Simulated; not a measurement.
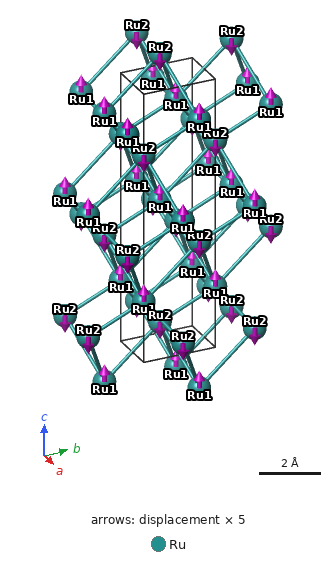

This is a relaxation of solid Ru (built on the grey arsenic (A7)_166 type) (coarse preliminary run). The starting structure is drawn; purple arrows show the displacements (the part carried along by the change of the cell is left out), magnified 5 times.

A ball-and-stick model of the conventional cell (3 times the calculation's cell), seen slightly off an axis. Lengths and directions refer to the drawn axes.

Case: grey arsenic (A7) type (R-3m, No. 166).

The calculation used DFT PBE, scalar-relativistic, plane waves, PAW. (plane-wave cutoff 420 eV; k-point mesh 6 × 6 × 6; occupations gaussian; smearing width 0.1 eV; no spin polarisation; cell and atoms relaxed; force threshold 0.04 eV/Å; at most 70 steps)

> What happened in the run?

The largest moves relative to the cell, 0.12 Å, are those of Ru1 and Ru2. Ru2 goes along −c. The volume changes by +0.3 %, with a = b 3.280 → 4.315 Å (+31.6 %), c 9.123 → 5.286 Å (−42.1 %). Near-neighbour distances that change, for instance: Ru1–Ru2 4.971 → 2.644 Å, Ru1–Ru2 (another image) 4.152 → 2.642 Å, Ru1–Ru2 (another image) 2.195 → 2.642 Å, Ru1–Ru2 (another image) 2.704 → 2.643 Å. New near contacts form: Ru1–Ru2 (4.15 → 2.64 Å), Ru1–Ru2 (4.97 → 2.64 Å). Bond angles that change, for instance: Ru2–Ru1–Ru2 74.7° → 109.4°, Ru2–Ru1–Ru2 93.4° → 70.5°, Ru2–Ru1–Ru2 164.8° → 179.9°. The space group (tolerance 0.01 Å) goes from R-3m (No. 166) to Im-3m (No. 229). The energy falls by 2.146 eV per cell of the calculation in 20 accepted moves (24 points after the start). Largest force component: 3.8 eV/Å at the start, 0.0063 eV/Å at the end. Pressure: 58.42 GPa at the start and 0.11 GPa at the end. The line search rejected the trial steps at points 10, 19 of the run, counted from 0. The SCF was repeated twice at an unchanged geometry on a basis and grid sized afresh for the cell, which shifted the energy by 0.268 eV per cell of the calculation at most.

Timing: the PBE cell relaxation behind this (2 atoms in its input) took 33 s (wall time) on one thread (processor not recorded). The program was a development build.
